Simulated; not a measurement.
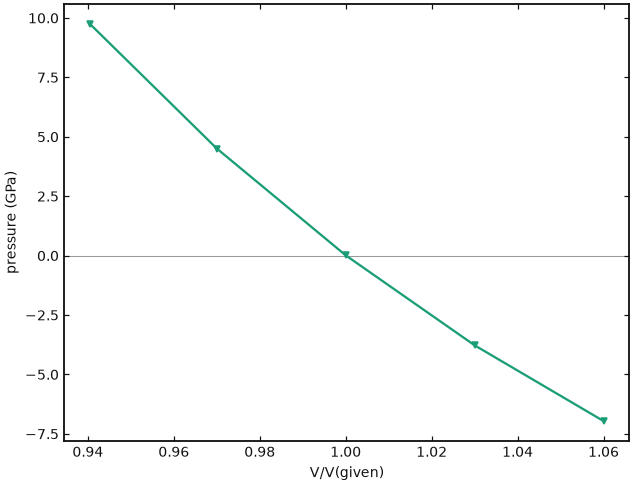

The plot gives the computed pressure against V/V(given) for CuO, space group F-43m (No. 216) (cell built by us, not taken from a database).

The given structure:
```cif
data_structure
_symmetry_space_group_name_H-M 'P 1'
_symmetry_Int_Tables_number 1
_cell_length_a 3.1987
_cell_length_b 3.1987
_cell_length_c 3.1987
_cell_angle_alpha 60.000
_cell_angle_beta 60.000
_cell_angle_gamma 60.000
_cell_volume 23.14
loop_
_atom_site_label
_atom_site_type_symbol
_atom_site_fract_x
_atom_site_fract_y
_atom_site_fract_z
_atom_site_occupancy
Cu1 Cu 0.00000 0.00000 0.00000 1
O1 O 0.25000 0.25000 0.25000 1
```

Computed with an electronic-structure code: periodic Kohn-Sham DFT of a crystal at fixed atoms, scaled to the stated factor times the given cell; pressure positive in compression. Level: PBE.

- method: frozen-core PAW
- relativity: scalar
- k mesh: 16×16×16
- occupations: Fermi–Dirac
- smearing width: 0.05 eV
- wave cutoff: 420 eV
- PAW set: soft_2

V(given) is 11.57 Å³/atom.

What does the pressure do across the range?

It falls from 9.7 GPa at V/V(given) 0.941 to −7.0 GPa at 1.060, and changes sign near 1.000.

What does the calculation give for the volume at zero pressure from a fit of the pressures?

11.6 Å³/atom.

What does the calculation give for the bulk modulus from that fit?

138 GPa.

Time and hardware: 5 timed runs behind this (inputs of 2 atoms) needed 4.9 to 22 s of wall time each (median 5.8 s), on one thread of AMD EPYC 7R43 (Zen 3). Launch command: `dft run input.yaml --threads 1 --pin off --max-ram 2048MiB --backend cpu --events-out ev --progress --plain --runs-dir out`. The hosts were shared, so the times are rough. The program was a development build.
